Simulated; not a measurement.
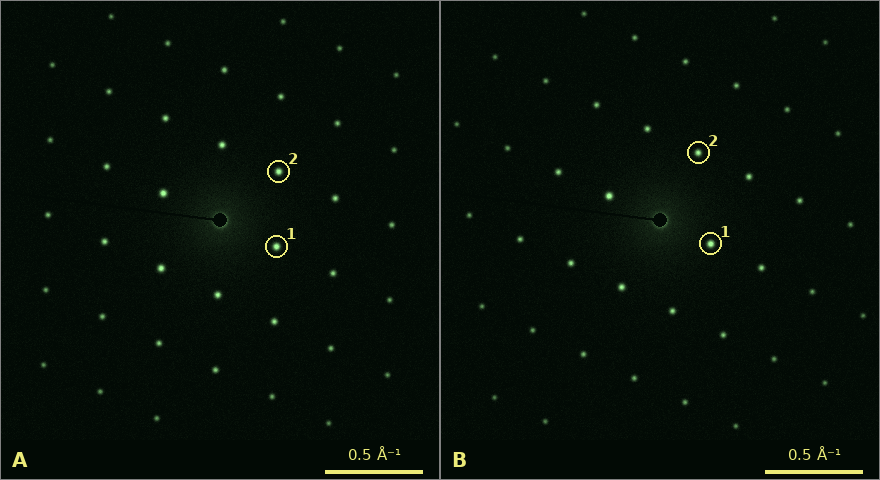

Kinematic electron diffraction patterns (300 kV, B = 0.5 Å², same scale) along [100] of the run's own cell, for the start and the end of one relaxation of HfH3 with the program, DFT, PAW plane waves, pbesol. k mesh 6×6×6. The start is a generated model structure, and the relaxation ends in the nearest stationary point of its symmetry, not necessarily the ground state. Spot 1 is 0 -1 1 and spot 2 is 0 -1 -1 in both.

Start structure:

```
Hf H
1.0
     2.36092    4.08923    0.00000
    -2.36092    4.08923    0.00000
     0.00000   -2.72615    4.18250
Hf H
2 6
Direct
  0.00000 0.00000 0.00000
  0.50000 0.50000 0.50000
  0.87800 0.62200 0.75000
  0.25000 0.87800 0.75000
  0.62200 0.25000 0.75000
  0.12200 0.37800 0.25000
  0.75000 0.12200 0.25000
  0.37800 0.75000 0.25000
```

**Which pattern belongs to the start structure, and which to the relaxed one?**

B is the start: its cell gives d(1) = 3.426 Å, d(2) = 2.489 Å and an angle of 85.6°. A is the relaxed structure, with d(1) = 3.075 Å (-10.2 %), d(2) = 2.528 Å (+1.6 %) and 64.7°.

**Name reflections whose intensity changes strongly on relaxation.**

0 0 4 goes from 12 to 27 % of the strongest spot; 0 1 -5 goes from 6.2 to 12 % of the strongest spot; 0 1 -3 goes from 22 to 41 % of the strongest spot.

**Summarise the relaxation behind the change.**

The volume changed by -17.5 % to 8.33 Å³ an atom; with the mean shift removed, the atoms moved by up to 0.41 Å relative to the cell; the space group stayed R-3c (No. 167); the free energy fell by 220 meV an atom. Relaxed cell: a = 3.874 Å, b = 3.874 Å, c = 5.594 Å, α = 110.26°, β = 110.26°, γ = 60.00°.

Cost: the run behind this (8 atoms in its input) needed 74 s on 2 threads of Arm Neoverse V1, with a peak memory of 0.43 GiB. The command was `dft run input.yaml --threads 2 --pin off --max-ram 2560MiB --backend cpu --events-out ev --progress --plain --runs-dir out`. The host was shared, and the program was a development build.
